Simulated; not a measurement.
Consider this structure, CoN.

```cif
data_structure
_symmetry_space_group_name_H-M 'P 1'
_symmetry_Int_Tables_number 1
_cell_length_a 4.1972
_cell_length_b 4.1972
_cell_length_c 4.1972
_cell_angle_alpha 90.000
_cell_angle_beta 90.000
_cell_angle_gamma 90.000
_cell_volume 73.94
loop_
_atom_site_label
_atom_site_type_symbol
_atom_site_fract_x
_atom_site_fract_y
_atom_site_fract_z
_atom_site_occupancy
Co1 Co 0.00000 0.00000 0.00000 1
N1 N 0.25000 0.25000 0.75000 1
Co2 Co 0.00000 0.50000 0.50000 1
N2 N 0.25000 0.75000 0.25000 1
Co3 Co 0.50000 0.00000 0.50000 1
N3 N 0.75000 0.25000 0.25000 1
Co4 Co 0.50000 0.50000 0.00000 1
N4 N 0.75000 0.75000 0.75000 1
```

It is based on the input geometry of an electronic-structure calculation (not necessarily at equilibrium); the starting structure was generated, so it need not be a known form of this composition.

Q: Predict the first 3 clear peaks of the X-ray G(r) with σ = 0.12 Å, and name the atom pairs.

A: 1. 1.81 Å: Co–N at 1.82 Å
2. 2.97 Å: Co–Co at 2.97 Å
3. 3.48 Å: Co–N at 3.48 Å

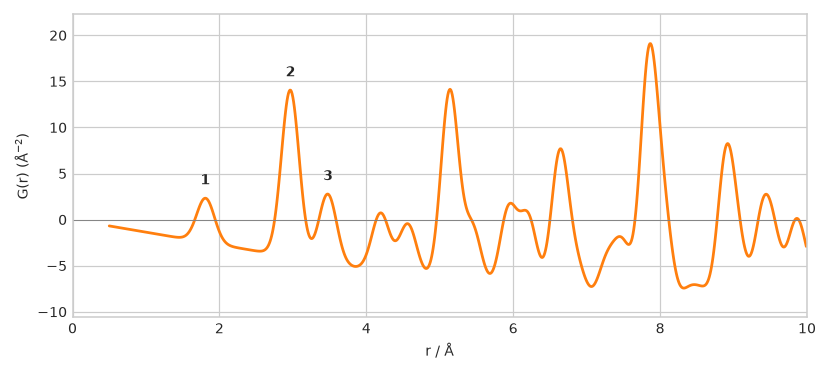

The curve is a calculated X-ray PDF: distances of the static structure, each pair weighted by the product of the atomic numbers (X-ray weights at Q = 0), broadened by Gaussians with σ = 0.12 Å.

The calculation behind this (2 atoms in its input, 2 SCF iterations) needed 10 s (wall time) on 4 threads (processor not recorded). The program was a development build.
